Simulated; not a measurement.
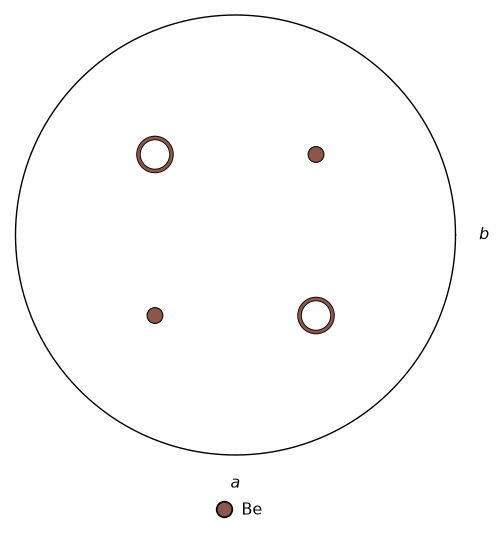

Directions from one beryllium atom at (3/4, 3/4, 3/4) to its bonded neighbours, in stereographic projection down c (filled: above the plane of the page or in it, open: below). Crystal: Be, coordinates from a relaxation with the program, DFT, revPBE, plane waves (420 eV) with PAW, scalar-relativistic; the starting structure was generated, so it need not be a known form of this composition. The drawing is computed from the coordinates (standard cell, symmetry found to 0.002 Å).

Neighbours are counted up to 2.34 Å for Be.

```
CELL_PARAMETERS angstrom
4.93696 0.00000 0.00000
0.00000 4.93696 0.00000
0.00000 0.00000 4.93696
ATOMIC_POSITIONS crystal
Be 0.75000 0.75000 0.75000
Be 0.00000 0.50000 0.00000
Be 0.75000 0.25000 0.25000
Be 0.00000 0.00000 0.50000
Be 0.25000 0.75000 0.25000
Be 0.50000 0.50000 0.50000
Be 0.25000 0.25000 0.75000
Be 0.50000 0.00000 0.00000
```

Question: How many neighbours are there, and at what angles?

Answer: 4: 4 Be at 2.14 Å. Angles between bonds: 109° (6×).

Question: What is the site's symmetry in the crystal?

Answer: Point group -43m (Td), order 24: three −4 axes, four threefold axes, six mirror planes. In Fd-3m (No. 227, origin choice 1) this is Wyckoff position 8b.

Time and hardware: the revPBE relaxation behind this (2 atoms in its input) took 3.4 s of wall time on 2 threads (processor not recorded). The program was a development build.
